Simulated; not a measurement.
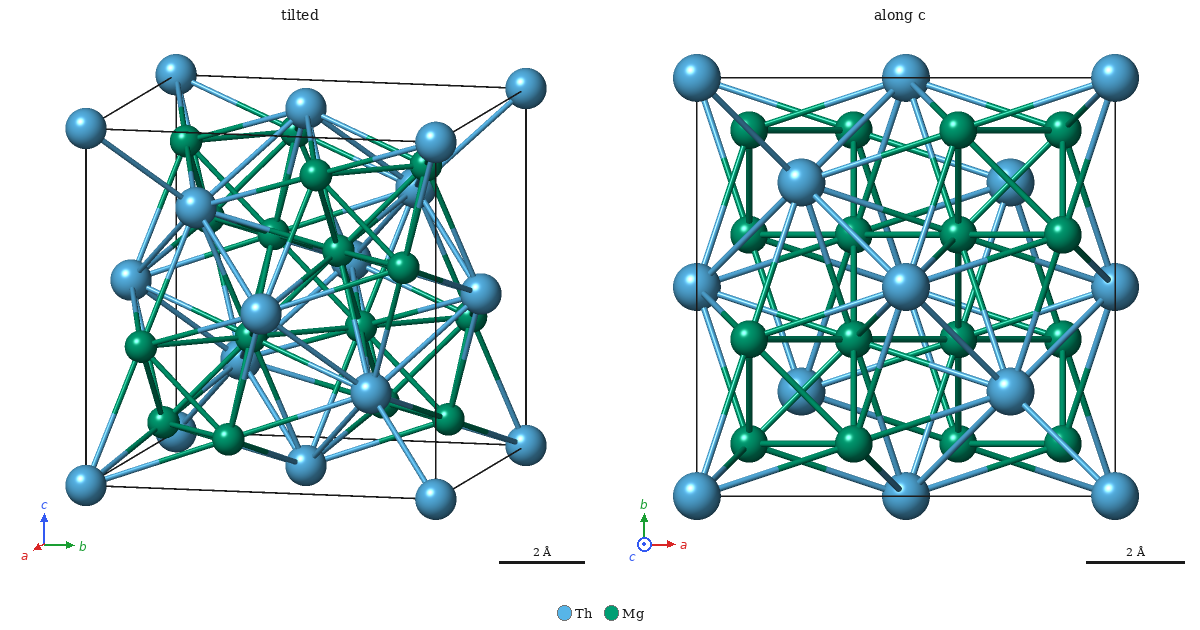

Drawn in the ball-and-stick manner and seen slightly off an axis and along the c axis. Atoms at the boundary of the conventional unit cell (the box) are drawn once for each face, edge or corner they touch.

ThMg2, cubic Laves phase (C15, MgCu₂ type), space group Fd-3m (No. 227), a = 8.558 Å, b = 8.558 Å, c = 8.558 Å, α = 90.00°, β = 90.00°, γ = 90.00°. The structure comes from a structure type known for this compound. The cell was then set to another volume. The program was used for an electronic-structure calculation on it.

This one geometry was computed with an electronic-structure code (DFT, plane waves, PAW) at five levels of theory: PBE, PBEsol, PBE with spin-orbit coupling, r2SCAN and LDA.

### Which level gives the highest pressure at this volume, and what does that say about its equilibrium volume?

Highest: PBE (0.0 GPa), PBE with spin-orbit coupling (0.0 GPa) and r2SCAN (0.0 GPa), which points to the largest equilibrium volume. Lowest, with the smallest volume: LDA (-3.2 GPa). Levels within 0.5 GPa of each other can't be told apart.

### How does the band gap change with the level of theory?

All levels give a metal.

### Collect the results in a table.

| level | cutoff (eV) | k-mesh of the run's cell | gap (eV) | pressure (GPa) |
| --- | --- | --- | --- | --- |
| PBE | 420 | 6×6×6 | metal | 0.0 |
| PBEsol | 420 | 6×6×6 | metal | -1.6 |
| PBE with spin-orbit coupling | 420 | 6×6×6 | metal | 0.0 |
| r2SCAN | 500 | 6×6×6 | metal | 0.0 |
| LDA | 420 | 6×6×6 | metal | -3.2 |

Gaps are taken on the k-mesh, the band path or extra points of each run.

Wall-clock times with 6 atoms in the input: PBE single point, 2.8 s; LDA single point, 3.5 s; PBEsol single point, 3.6 s; r2SCAN single point, 9.6 s; PBE single point with spin-orbit coupling, 30 s. They ran on 4 threads of Arm Neoverse N1. Launch command: `dft run input.yaml --threads 4 --pin off --max-ram 8192MiB --backend cpu --events-out ev --progress --plain --runs-dir out`. This isn't a like-for-like benchmark. The hosts were shared with other jobs. The program was a development build.
